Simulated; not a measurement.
System: V3Ir.

The calculation's input:

```
crystal:
  lattice:
    - [0.0, 3.0024063691, 3.0024063691]
    - [3.0024063691, 0.0, 3.0024063691]
    - [3.0024063691, 3.0024063691, 0.0]
  atoms:
    - { symbol: V, position: [0.5, 0.5, 0.5] }
    - { symbol: V, position: [0.25, 0.25, 0.25] }
    - { symbol: V, position: [0.75, 0.75, 0.75] }
    - { symbol: Ir, position: [0.0, 0.0, 0.0] }
basis:
  ecutwfc: 420
kpoints:
  mp_grid: { grid: [14, 14, 14] }
hamiltonian:
  xc: pbe
scf:
  occupations: { method: gaussian, width: 0.1 }
output:
  forces: true
  stress: true
  eigenvalues: true
  write_density: true
  write_potential: true
  elf: true
  volumetric_format: npy
relax:
  adjacent_minimum: "off"
  f_tol: 0.01
  max_steps: 80
  cell: { stress_tol: 0.05 }
```

Command:

```sh
dft run input.yaml --threads 1 --pin off --max-ram 2560MiB --backend cpu --events-out ev --progress --plain --runs-dir out
```

Below, planes, directions and counts refer to the conventional cell (a = 6.00 Å, b = 6.00 Å, c = 6.00 Å, α = 90.00°, β = 90.00°, γ = 90.00°).

The fields are those of the relaxed geometry.

Space group Fm-3m; started from the BiF3 (D0_3)_225 prototype, which need not be the ambient phase; computed without spin polarisation.

Computed with an electronic-structure code, DFT PBE, scalar-relativistic, plane waves, PAW.

**What will maps of the valence pseudo-density and electron localisation function show?**

V–V (2.60 Å): the density is about 0.29 e/Å³ at the midpoint; the ELF is about 0.25 at the midpoint (no shared electron pair shows on this line).
V–Ir (2.60 Å): ρ at the midpoint is about 0.43 e/Å³; the ELF is about 0.35 at the midpoint.

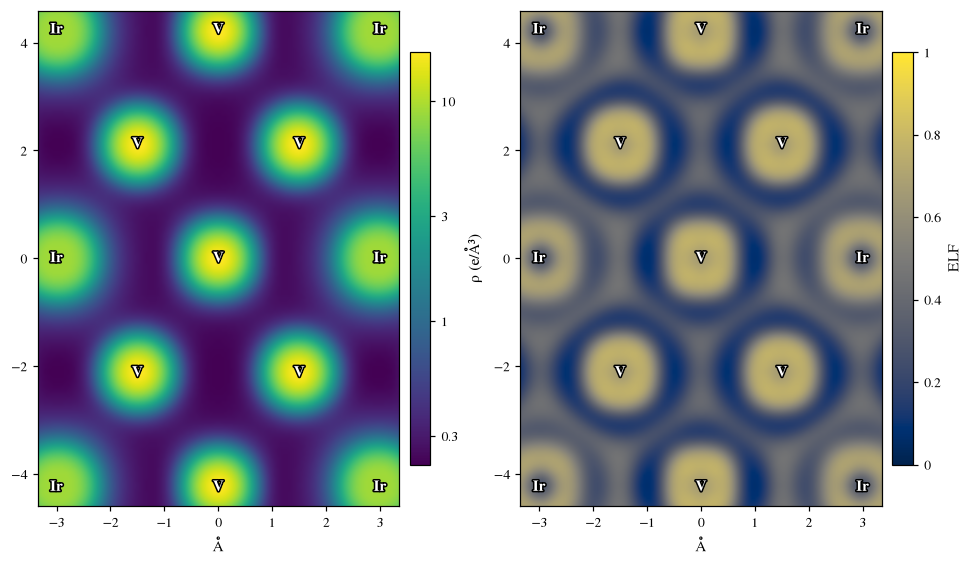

Computed valence pseudo-density and electron localisation function on the (101) plane of the conventional cell, in this order. 

In a PAW calculation such maps are meaningful between the atoms, not at the nuclei.

The PBE cell relaxation behind this (4 atoms in its input) took 34 s of wall time on one thread of Arm Neoverse V2, with a peak memory of 0.44 GiB. The host was shared with other jobs. The program was a development build.
